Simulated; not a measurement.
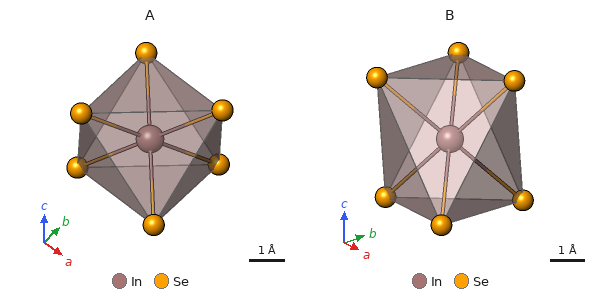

Coordination polyhedra in InSe (R-3m). Shape measures S are computed against regular polyhedra or, for capped shapes, the nearer of the equal-edge and equal-bond forms. The structure is a calculation's input; it may be strained or unrelaxed. It was generated, so it need not be a known form of this composition.

### Which coordination does each panel show?

A. In1 site, InSe6: a slightly distorted octahedron (coordination number 6, S = 0.14; next best trigonal prism, S = 16.5); mean bond 2.85 Å.
B. In2 site, InSe6: a clearly distorted octahedron (coordination number 6, S = 1.14; next best trigonal prism, S = 14.6); mean bond 3.18 Å.

Cost: the PBE single point behind this (4 atoms in its input) needed 68 s on one thread of AMD EPYC 9R14 (Zen 4), with a peak memory of 1.2 GiB. The host was shared, and the program was a development build.
